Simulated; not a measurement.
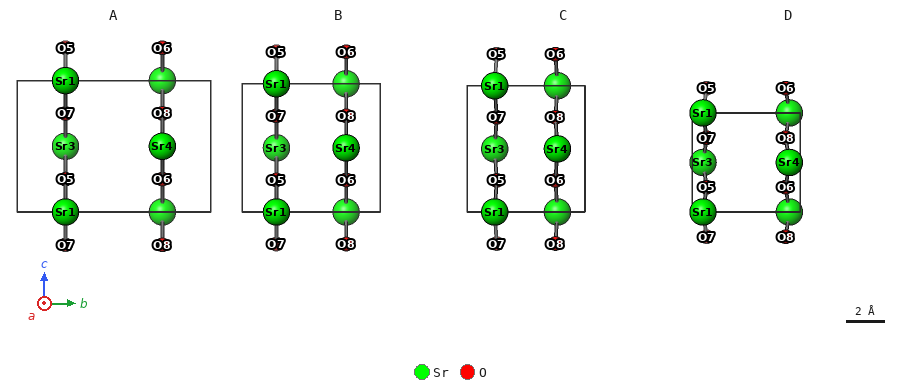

4 geometries from one relaxation of crystalline SrO (built on the random type) (coarse preliminary run), in shuffled order. Style: ball-and-stick. Shown: the cell of the calculation, along the a axis.

Case: random cell with space group Pccm (No. 49).

Level of theory: DFT PBE, scalar-relativistic, plane waves, PAW. (plane-wave cutoff 420 eV; k-point mesh 4 × 4 × 4; occupations gaussian; smearing width 0.1 eV; no spin polarisation; cell and atoms relaxed; force threshold 0.04 eV/Å; at most 70 steps)

### Put them in the order of the run, from the start to the converged end.

D, C, B, A. They are steps 0, 8, 18, 37, at +5274 meV per atom, +793 meV per atom, +130 meV per atom relative to the last. Over 31 accepted moves (37 points after the start) the energy falls by 5274 meV per atom. The largest force component goes from 22 to 0.0008 eV/Å. Pressure: 108.04 GPa at the start and 0.06 GPa at the end. The line search rejected the trial step at point 28 of the run, counted from 0. At 5 points the geometry stayed and the basis and grid were re-selected for the new cell (energy shift of 161 meV per atom at most each time). The largest moves relative to the cell, 1.81 Å, are those of Sr atoms. Largest moves by element: Sr 1.81 Å, O 1.18 Å. The volume changes by +64.7 %, with a 5.030 → 3.486 Å (−30.7 %), b 5.720 → 10.247 Å (+79.1 %), c 5.244 → 6.957 Å (+32.7 %). Among the contacts that change: Sr–Sr 2.500 → 6.192 Å, O–O 1.537 → 5.118 Å, O–Sr 2.181 → 5.679 Å, Sr–Sr 2.863 → 6.188 Å. New bonds form: O–Sr (4.14 → 2.46 Å). Among the angles between lasting bonds that change: Sr–O–Sr 167.1° → 180.0°, O–Sr–O 98.6° → 89.9°. The space group (tolerance 0.01 Å) goes from Pccm (No. 49) to P4/mmm (No. 123).

Cost: the PBE cell relaxation behind this (8 atoms in its input) needed 5.9 min of wall time on one thread of Arm Neoverse V2, with a peak memory of 0.53 GiB. Command: `dft run input.yaml --threads 1 --pin off --max-ram 2560MiB --backend cpu --events-out ev --progress --plain --runs-dir out`. The host was shared with other jobs. The program was a development build.
